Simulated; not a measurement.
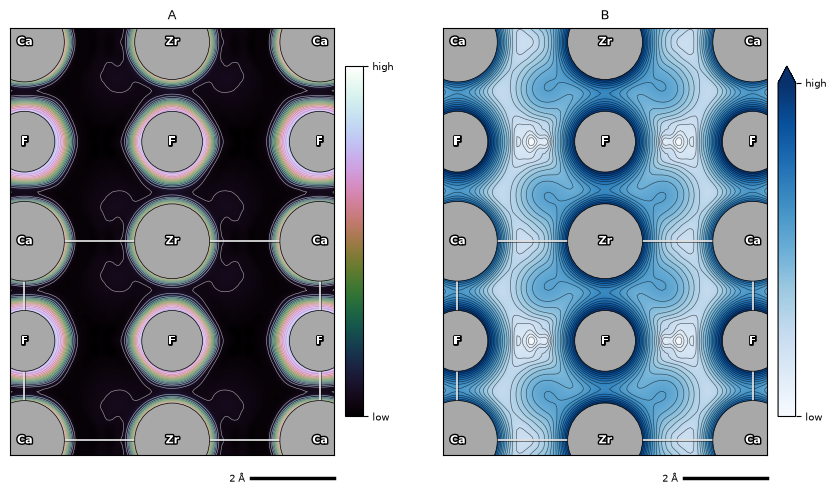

CaZrF₆: 2 fields on the (11̄0) plane of the conventional cell, with unlabelled colour scales. Grey discs cover the atomic cores.

Space group P4/mmm; a cell that goes back to a database of computed crystals (as listed there, or changed since), not necessarily the ambient phase; started from the TiAlNi6-123 prototype, which need not be the ambient phase.

Method: DFT, PBEsol, plane waves, PAW.

Which field does each panel show? The fields are: electron localisation function and valence pseudo-density.

Answer. Panel A: electron localisation function. Panel B: valence pseudo-density. From the grid: Ca–F (2.41 Å): ρ is about 0.21 e/Å³ halfway; the ELF is about 0.05 at the midpoint; a closed-shell, largely ionic contact. Zr–F (2.41 Å): ρ is about 0.27 e/Å³ halfway; the ELF is about 0.10 at the midpoint; no shared electron pair shows on this line.

Cost: the PBEsol relaxation behind this (8 atoms in its input) took 38 s of wall time on 4 threads of Arm Neoverse V2, with a peak memory of 0.55 GiB. The host was shared with other jobs. The program was a development build.
